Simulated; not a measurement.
## Single-point calculation, with input and output: AlN (charge −1)

The run: single-point calculation of AlN (P3m1, 10 atoms in the cell, total charge −1). Method and program: DFT, PBE, plane waves, PAW, no spin polarisation.

The structure was built on a prototype by a generator; it need not be a known phase. Figures and captions count atoms from 1; the log counts them from 0 in places.

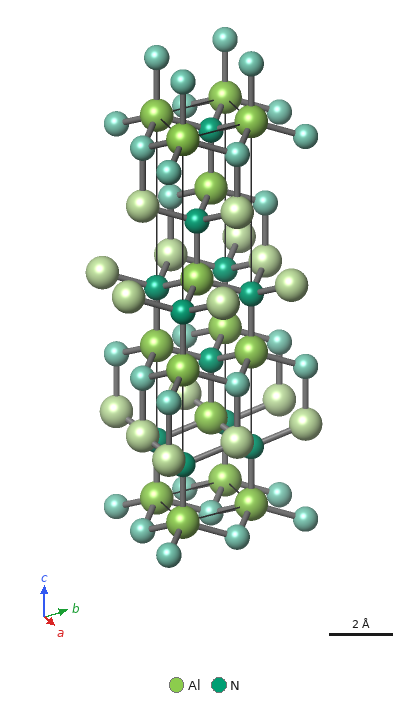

Figure 1. The input geometry (ball-and-stick view of the cell of the calculation, seen slightly off an axis; neighbours outside the cell are drawn fainter). Near neighbours in the crystal (not all of them lie inside the picture): Al has 4 N at 1.90 to 1.91 Å; N has 4 Al at 1.90 to 1.91 Å.

### Input file
```yaml
crystal:
  lattice:
    - [3.1191974441, 0.0, 0.0]
    - [-1.5595987221, 2.701304226, 0.0]
    - [0.0, 0.0, 12.6557345236]
  atoms:
    - { symbol: Al, position: [0.0, 0.0, 0.0005262558] }
    - { symbol: "N", position: [0.0, 0.0, 0.1508837314] }
    - { symbol: Al, position: [0.3333333333, 0.6666666667, 0.1995152787] }
    - { symbol: "N", position: [0.3333333333, 0.6666666667, 0.3499169196] }
    - { symbol: Al, position: [0.0, 0.0, 0.3985715376] }
    - { symbol: "N", position: [0.0, 0.0, 0.5498069008] }
    - { symbol: Al, position: [0.6666666667, 0.3333333333, 0.5992700545] }
    - { symbol: "N", position: [0.6666666667, 0.3333333333, 0.7504907231] }
    - { symbol: Al, position: [0.3333333333, 0.6666666667, 0.7999067583] }
    - { symbol: "N", position: [0.3333333333, 0.6666666667, 0.9511118401] }
basis:
  ecutwfc: 420
kpoints:
  mp_grid: { grid: [9, 9, 3] }
hamiltonian:
  xc: pbe
scf:
  occupations: { method: gaussian, width: 0.02 }
output:
  forces: true
  eigenvalues: true
  stress: true
total_charge: -1
```

Hardware: 1 thread of Intel Xeon (Granite Rapids), 64 GiB of memory available, shared host.

Command:
```bash
dft run input.yaml --threads 1 --pin off --max-ram 2560MiB --backend cpu --events-out ev --progress --plain --runs-dir out
```

### Log
```
Engine: dft, x86_64-unknown-linux-gnu
Pseudopotentials: kind: paw
Pseudopotential: Al, paw, valence charge 3, recommended cutoff 420 eV (normal), Al.paw
Pseudopotential: N, paw, valence charge 5, recommended cutoff 420 eV (normal), N.paw
Functional definition: PBE
  parameter kappa = 0.804
  parameter beta = 0.06672455060314922
  exchange = pbe_x(kappa = kappa, mu = beta*pi^2/3)
  correlation = pbe_c(beta = beta)
Crystal: 10 atoms, lattice volume = 106.636 Å³
Basis set: ecut = 420 eV, 2059 PW (Γ), exchange–correlation on 48×48×180 points (8 copies of the dense FFT grid, shifted against one another)
Bands: 31, of which v1, the nominal top of the filled ones, is band 21 counted from 1 (20 counted from 0)
Symmetry: 6 space group operations
Space group: P3m1 (ITA 156), of the structure as read, at distance tolerance 4.7e-5 Å
k-points: 31 of 243 (time reversal used)
Non-local potential: Al, projectors of the file, l = 0: 2, l = 1: 2, l = 2: 1
Non-local potential: N, projectors of the file, l = 0: 2, l = 1: 2, l = 2: 1
PAW form: soft (Blöchl's): semilocal exchange-correlation on the pseudo side does not see the compensation charge
PAW one-centre angular grid: Al, 110 points (default); XC on 64 Gauss nodes
PAW one-centre angular grid: N, 110 points (default); XC on 64 Gauss nodes
Initial density: superposition of atomic densities (neutral atoms scaled as one to the charged cell's electrons: chi_scale 0, normalization atom), corrected by the library's trained network
Initial wavefunctions: pseudopotential atomic-orbital guess
Functional: x = pbe(κ = 0.804, μ = 0.2195149727645171), c = pbe(β = 0.06672455060314922)
SCF iter   1: F=—  HF=-4610.507511 eV  |F-HF|=—  |Δ(HF+E_count)|=         —  Δρ=4.22e-2  dr2=2.73e0  ethr=1.77e-3  ⟨swp⟩=7.4  Hψ=5248  notcnv=0  defer=2
preconditioner: auto → none  [insulator: Δε(μ)=0.132 eV  Ē_g=12.889 eV  σ=0.020 eV  W_gap=0.63  n_scr=14 (ndim 8)  ℏωp=23.0 eV  f_vac=0.000  D(μ)=2.69/eV (n_scr^D=8)  ε∞_Penn≈4.2]
SCF iter   2: F=—  HF=-4609.873173 eV  |F-HF|=—  |Δ(HF+E_count)|=   6.34e-1  Δρ=8.06e-3  dr2=1.41e-1  ethr=1.77e-3  ⟨swp⟩=2.3  Hψ=1969  notcnv=0  defer=148
SCF iter   3: F=—  HF=-4609.865467 eV  |F-HF|=—  |Δ(HF+E_count)|=   7.71e-3  Δρ=4.00e-3  dr2=1.22e-1  ethr=3.45e-4  ⟨swp⟩=2.2  Hψ=1504  notcnv=0  defer=148
SCF iter   4: F=—  HF=-4609.852204 eV  |F-HF|=—  |Δ(HF+E_count)|=   1.33e-2  Δρ=2.11e-3  dr2=4.68e-3  ethr=2.97e-4  ⟨swp⟩=1.7  Hψ=1041  notcnv=0  defer=148
SCF iter   5: F=—  HF=-4609.853057 eV  |F-HF|=—  |Δ(HF+E_count)|=   8.53e-4  Δρ=8.28e-4  dr2=1.18e-2  ethr=1.14e-5  ⟨swp⟩=2.6  Hψ=1557  notcnv=0  defer=149
SCF iter   6: F=—  HF=-4609.852131 eV  |F-HF|=—  |Δ(HF+E_count)|=   9.26e-4  Δρ=1.98e-4  dr2=3.98e-4  ethr=1.14e-5  ⟨swp⟩=2.4  Hψ=1158  notcnv=0  defer=149
SCF iter   7: F=—  HF=-4609.852105 eV  |F-HF|=—  |Δ(HF+E_count)|=   2.58e-5  Δρ=8.06e-5  dr2=2.57e-5  ethr=9.71e-7  ⟨swp⟩=2.4  Hψ=1223  notcnv=0  defer=149
SCF iter   8: F=—  HF=-4609.851521 eV  |F-HF|=—  |Δ(HF+E_count)|=   5.84e-4  Δρ=2.82e-5  dr2=3.81e-6  ethr=6.26e-8  ⟨swp⟩=2.1  Hψ=1247  notcnv=0  defer=149
SCF iter   9: F=—  HF=-4609.851521 eV  |F-HF|=—  |Δ(HF+E_count)|=   9.29e-9  Δρ=1.18e-5  dr2=1.20e-6  ethr=9.28e-9  ⟨swp⟩=1.1  Hψ=816  notcnv=0  defer=149
SCF iter  10: F=—  HF=-4609.851520 eV  |F-HF|=—  |Δ(HF+E_count)|=   5.45e-8  Δρ=3.90e-6  dr2=1.30e-7  ethr=2.92e-9  ⟨swp⟩=1.0  Hψ=812  notcnv=0  defer=149
SCF iter  11: F=-4609.851520 eV  HF=-4609.851520 eV  |F-HF|=4.96e-9  |Δ(HF+E_count)|=   8.11e-9  Δρ=8.93e-7  dr2=5.62e-9  ethr=2.44e-10  ⟨swp⟩=11.8  Hψ=4040  notcnv=0
SCF 1 converged in 11 iterations: F = -4609.851520 eV  dr2 = 5.62e-9
  greatest PAW one-centre occupation: 0.796 electrons in one spin orbital (limit 2), on the N atom at site 1 (counted from 0), in its partial waves of l = 0
```

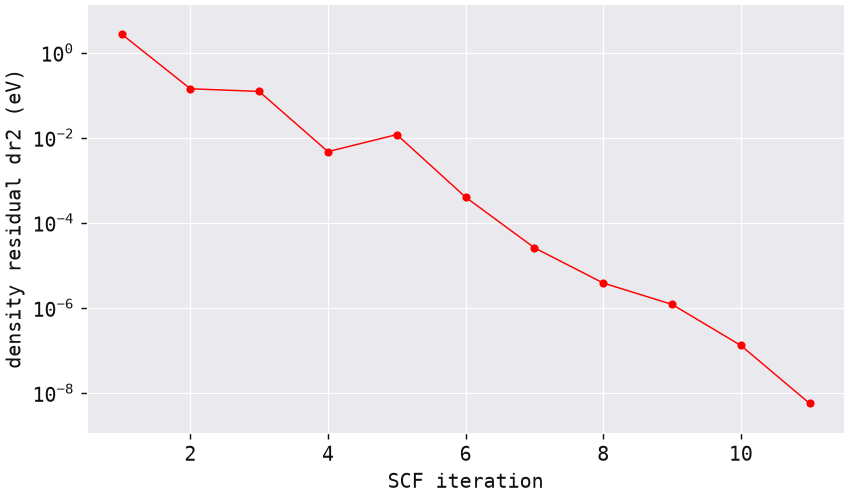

Figure 2. Convergence of the self-consistent field: density residual dr2 against the SCF iteration. The residual comes down, with one marked jump up, by a factor of about 2.5, at step 5.

```
SCF converged after 11 iterations
Free energy (F): -4609.851520 eV
Harris-Foulkes:  -4609.851520 eV  (|F-HF|=4.96e-9)
Internal energy: -4609.850892 eV  (E = F + TS)
E sigma→0 (E₀):  -4609.851206 eV
Entropy (-TS):   -0.000628 eV (-0.063 meV/atom)
Fermi energy:    11.531543 eV
--- Per-component energies (eV) ---
  E_band       = 74.871902
  E_kinetic    = 808.987539
  E_local      = -1121.803675  (includes V_loc(G=0)·N_el)
  E_nonlocal   = 279.538931
  E_hartree    = 387.927494
  E_xc         = -517.763871
  E_vxc        = -551.058428  (∫ρ·V_xc dr)
  E_paw        = -2976.134143  (= ΣΔE_a)
  E_vpaw       = -116.647773  (= ΣTr[D̂ρ^β])
  E_aug_tail   = 0.000486  (compensation charges beyond the density's cutoff)
  E_ewald      = -1470.603653
  E_smearing   = -0.000628  (= −TS)
  E_closure    = 0.000000  (closes the sum)
  E_deformation_potential = -16.821334  (in the stress; not in F)
  Σ components = -4609.851520   (vs F -4609.851520, Δ=0.00e0)
--- Forces (eV/Å), atoms counted from 1 ---
  atom   1  Al     0.00000000     0.00000000    -0.86718282
  atom   2  N      0.00000000     0.00000000     0.26432918
  atom   3  Al    -0.00000000    -0.00000000     0.13489969
  atom   4  N      0.00000000    -0.00000000    -0.63666433
  atom   5  Al     0.00000000     0.00000000     0.92700234
  atom   6  N      0.00000000    -0.00000000    -0.36957599
  atom   7  Al     0.00000000     0.00000000     0.23429078
  atom   8  N     -0.00000000    -0.00000000    -0.01083006
  atom   9  Al     0.00000000     0.00000000    -0.24065867
  atom  10  N     -0.00000000    -0.00000000     0.56441397
  max |Σ_I F_I| component: 2.41e-5 eV/Å
--- Stress (GPa, compression-positive) ---
       -5.789936       0.000000       0.000000
       -0.000000      -5.789936       0.000000
        0.000000       0.000000      -4.624219
  P = ⅓ Tr σ = -5.4014 GPa (-54.014 kbar)
--- Band table (eV; the first three rows and the last of 31) ---
  k-point 0: bands = ["-8.4595", "-7.7069", "-7.5793", "-6.6475", "-6.2508", "1.0889", "1.5604", "4.2302", "4.2664", "5.7021", "5.7021", "6.1276", "6.1276", "6.3802", "6.3802", "6.6165", "6.6165", "6.7089", "6.8635", "6.8635", "10.5632", "12.3816", "12.4051", "13.2008", "13.8272", "16.4244", "16.5888", "17.4994", "17.4994", "17.5199", "17.7339"]
  k-point 1: bands = ["-8.4450", "-7.8750", "-7.2903", "-6.8805", "-6.1500", "0.8314", "2.1575", "3.1442", "5.3382", "5.7018", "5.7018", "6.1298", "6.1298", "6.3153", "6.3744", "6.3744", "6.6217", "6.6217", "6.8616", "6.8616", "10.8958", "11.6601", "12.8822", "13.2498", "13.7559", "16.5012", "16.6465", "17.0204", "17.4676", "17.4676", "17.9549"]
  k-point 2: bands = ["-8.3069", "-7.5659", "-7.4353", "-6.5435", "-6.1465", "1.2415", "1.7072", "4.0799", "4.1138", "5.1169", "5.5332", "5.6082", "5.7971", "6.0033", "6.0469", "6.2383", "6.3536", "6.5078", "6.6605", "6.8105", "11.2812", "12.7321", "12.7784", "13.7194", "14.2897", "15.3798", "15.9196", "16.5330", "17.3670", "17.7475", "17.9022"]
  k-point 30: bands = ["-6.3115", "-6.0161", "-5.7621", "-5.4593", "-5.3704", "1.8565", "1.9053", "2.0033", "2.4659", "2.5227", "2.5700", "3.0936", "3.6550", "3.6571", "3.8870", "4.7063", "4.7642", "5.6049", "5.6450", "5.7399", "11.9121", "12.9026", "13.0208", "13.1827", "14.2825", "14.9148", "14.9807", "16.6219", "16.7184", "16.8239", "18.0688"]
```

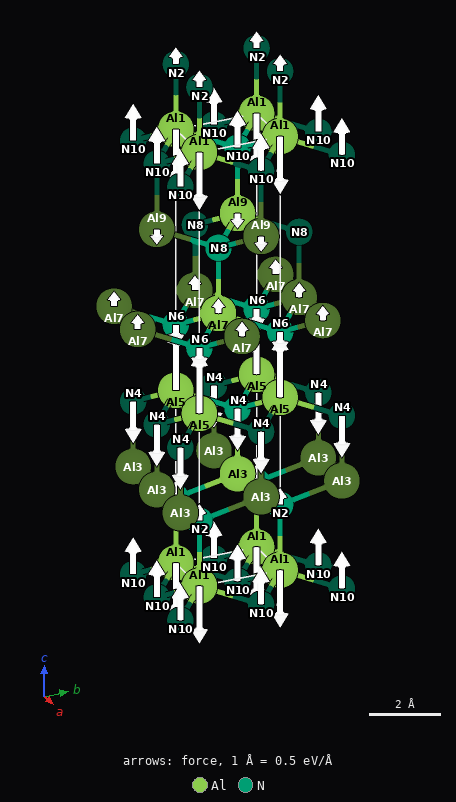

Figure 3. Forces on the atoms as white arrows (ball-and-stick view of the cell of the calculation, seen slightly off an axis; neighbours outside the cell are drawn fainter; atoms are numbered from 1 in the order of the input); the smallest are left out. The largest act on Al5 (0.93 eV/Å); Al1 (0.87 eV/Å); N4 (0.64 eV/Å); N10 (0.56 eV/Å), among others. The geometry is not a stationary point of this energy.

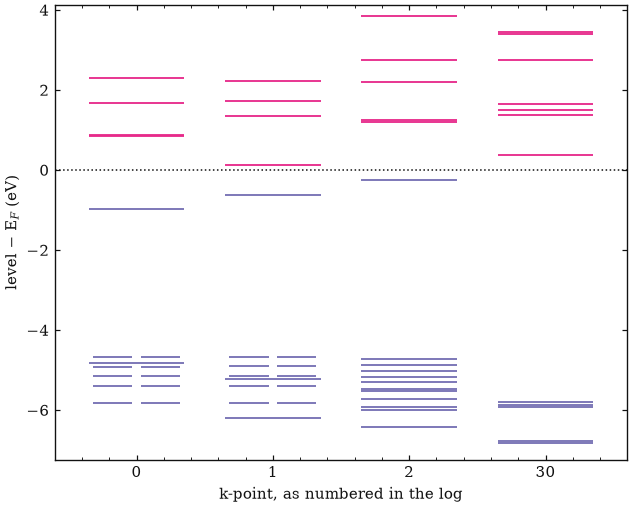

Figure 4. Kohn–Sham levels near the Fermi level (dotted) at the few k-points that the log prints; levels within 0.02 eV of each other stand side by side. The system is metallic on the full mesh.

### Results in brief

```tsv
quantity	value
outcome	converged
space group (tolerance 0.01 Å)	P3m1 (156)
electrons treated	41
free energy	−4609.8515 eV
Fermi energy	11.532 eV
gap on the k-point mesh	none (metallic)
pressure	−5.40 GPa
largest force (length of the vector)	0.927 eV/Å
wall time	6.4 s
peak memory	0.42 GiB
```

### Notes

Settings noted for this run: total_charge set to -1. The cell holds an odd number of electrons but the run has no spin polarisation.
